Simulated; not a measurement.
BaS: several calculations on one system

Part 1: Relaxation

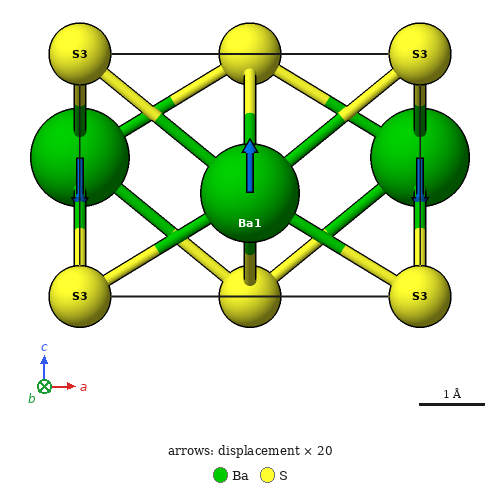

This is a relaxation of solid BaS (built on the PbO type). The starting structure is drawn; blue arrows show the displacements (the part carried along by the change of the cell is left out), 20 times their true length.

A ball-and-stick model of the cell of the calculation, seen along the b axis.

Case: volume × 0.980.

All numbers below come from DFT PBEsol, scalar-relativistic, plane waves, PAW. Settings: plane-wave cutoff 420 eV; k-point mesh 6 × 6 × 8; occupations gaussian; smearing width 0.05 eV; no spin polarisation; cell relaxed at fixed volume; force threshold 0.01 eV/Å; at most 40 steps.

Which element moves most?

Barium: up to 0.043 Å, against 0.000 Å for sulfur.

Describe the change and its energy.

The largest moves relative to the cell, 0.043 Å, are those of Ba atoms. S stays in place. The drawn cell changes at constant volume: a = b 5.306 → 5.312 Å (+0.1 %), c 3.783 → 3.776 Å (−0.2 %). Near-neighbour distances that change, for instance: Ba–S 3.428 → 3.400 Å, Ba–S 3.105 → 3.128 Å. The space group stays P4/nmm (No. 129). Over 2 accepted moves (3 points after the start) the energy falls by 0.5 meV per atom. The largest force component goes from 0.04 to 0.0053 eV/Å. The pressure goes from 1.06 to 0.82 GPa. The SCF was repeated once at an unchanged geometry on a basis and grid sized afresh for the cell, which shifted the energy by less than 0.05 meV per atom at most.

Part 2: Relaxation

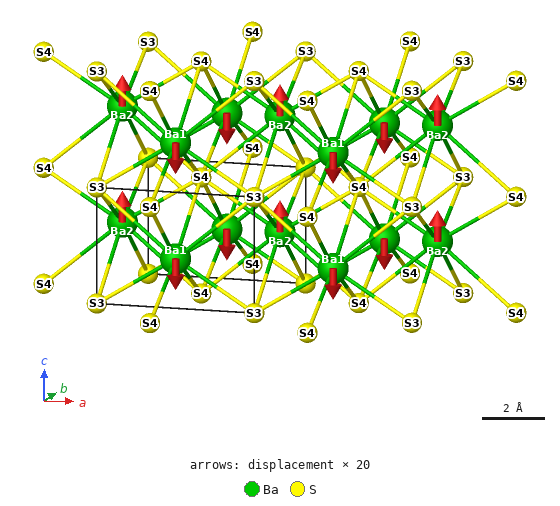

This is a relaxation of crystalline BaS (built on the PbO type). The starting structure is drawn; red arrows show the displacements (the part carried along by the change of the cell is left out), 20 times their true length.

Style: ball-and-stick. Shown: the cell of the calculation, repeated 2 × 1 × 2 with one cell outlined, slightly off an axis.

Case: volume × 1.020.

These are results of an electronic-structure code, DFT PBEsol, scalar-relativistic, plane waves, PAW, not measurements. Set-up: plane-wave cutoff 420 eV; k-point mesh 6 × 6 × 8; occupations gaussian; smearing width 0.05 eV; no spin polarisation; cell relaxed at fixed volume; force threshold 0.01 eV/Å; at most 40 steps.

Which element moves most?

Answer. Barium: up to 0.052 Å, against 0.000 Å for sulfur.

Describe the change and its energy.

Answer. The largest moves relative to the cell, 0.052 Å, are those of Ba1 and Ba2. Ba2 goes along +c. S stays in place. The drawn cell changes at constant volume: a = b 5.377 → 5.368 Å (−0.2 %), c 3.834 → 3.847 Å (+0.3 %). Among the contacts that change: Ba1–S3 3.474 → 3.508 Å, Ba1–S3 (another image) 3.147 → 3.119 Å. The space group stays P4/nmm (No. 129). Over 2 accepted moves (3 points after the start) the energy falls by 0.4 meV per atom. The largest force component goes from 0.034 to 0.0066 eV/Å. The pressure goes from −0.95 to −0.64 GPa. At 1 point the geometry stayed and the basis and grid were re-selected for the new cell (energy shift of less than 0.05 meV per atom at most each time).

Part 3: A change

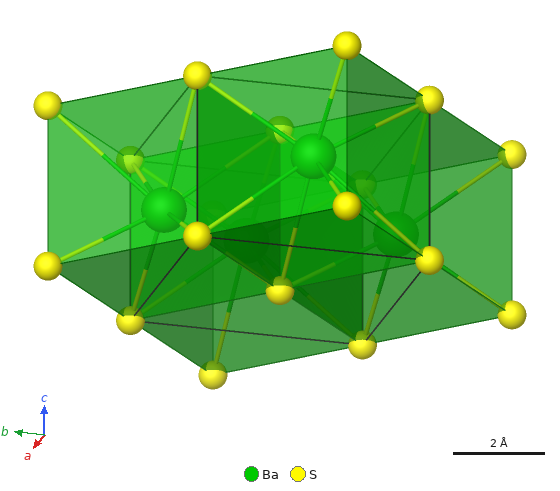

This is a crystal of BaS (built on the PbO type). A polyhedral model of the cell of the calculation, seen from a free direction.

Theory: DFT PBEsol, scalar-relativistic, plane waves, PAW. Set-up: plane-wave cutoff 420 eV; k-point mesh 6 × 6 × 8; occupations gaussian; smearing width 0.05 eV; no spin polarisation.

Now this is done to it. The cell is strained by +3.0 % along c and none across it (volume +3.0 %), the atoms keeping their fractional coordinates. No relaxation follows.

Q: What is the effect?

A: Energy change: +8.4 meV per atom. The pressure goes from 0.0 to −1.3 GPa. The principal stresses (compression positive) are −3.2 GPa along c and −0.4 GPa across it. The largest forces, 0.096 eV/Å, act on 2 Ba atoms of the calculation's cell. Among the bonded contacts that change: Ba–S 3.451 → 3.493 Å, Ba–S 3.126 → 3.152 Å. The space group stays P4/nmm (No. 129).

The changed structure in the same view:

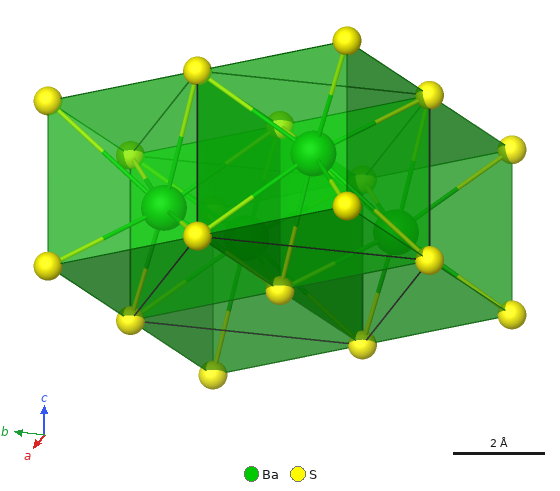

Wall times with 4 atoms in the input: PBEsol single point, 3.3 s; PBEsol cell relaxation, 7.1 s; PBEsol fixed-volume relaxation (2 runs), 13 s each. They ran on 4 threads (processor not recorded). The times give a sense of scale, and aren't a controlled comparison. The program was a development build.
